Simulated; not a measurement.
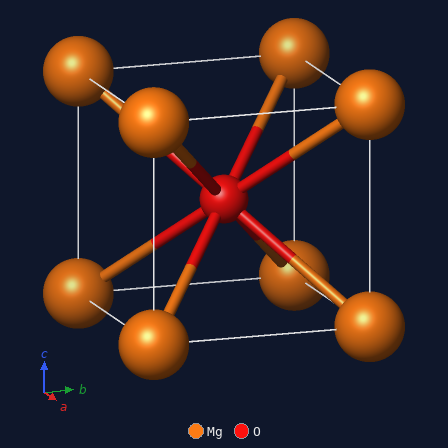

System: MgO, space group Pm-3m (No. 221) (cell built by us, not taken from a database). The picture shows the conventional cell.

Structure:
```yaml
crystal:
  lattice:
    - [2.49260, 0.00000, 0.00000]
    - [0.00000, 2.49260, 0.00000]
    - [0.00000, 0.00000, 2.49260]
  atoms:
    - { symbol: Mg, position: [0.00000, 0.00000, 0.00000] }
    - { symbol: O, position: [0.50000, 0.50000, 0.50000] }
```

How it was computed, with an electronic-structure code: optical phonons of an insulator on the approach to the zone centre along x, y and z with the field of polar modes, imaginary frequencies are negative; plane waves with PAW datasets. Level: PBE, no spin polarisation.

```csv
setting,value
wave cutoff,420 eV
k mesh,12×12×12
occupations,fixed
pressure,40.2 GPa
```

What does the calculation give for the polar optical modes, transverse and longitudinal, approaching the zone centre along x?

The transverse (TO, twofold) lines lie at 327.3 and the longitudinal (LO) ones at 723.4 cm⁻¹, the same along x, y and z by the cubic symmetry.

| at | frequency (cm⁻¹) | degeneracy | dipole strength ((D/Å)²/amu) |
| --- | --- | --- | --- |
| x | 327.3 | 2 | 20.4 |
| x | 723.4 | 1 | 10.2 |

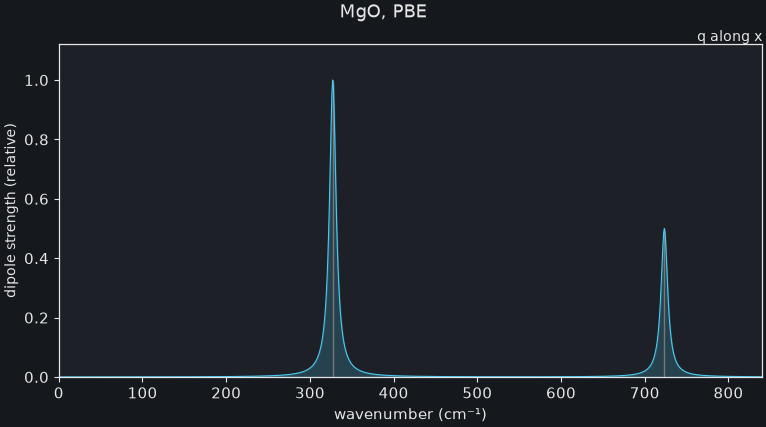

Lines are broadened by Lorentzians of 9.6 cm⁻¹ full width; the spectrum is scaled to its strongest line.

Run time: the PBE phonon run behind this took 1.9 min of wall time on one thread of AMD EPYC 7R43 (Zen 3), with a peak memory of 0.66 GiB. Command: `dft run input.yaml --threads 1 --pin off --max-ram 2560MiB --backend cpu --events-out ev --progress --plain --runs-dir out`. The host was shared, and the program was a development build.
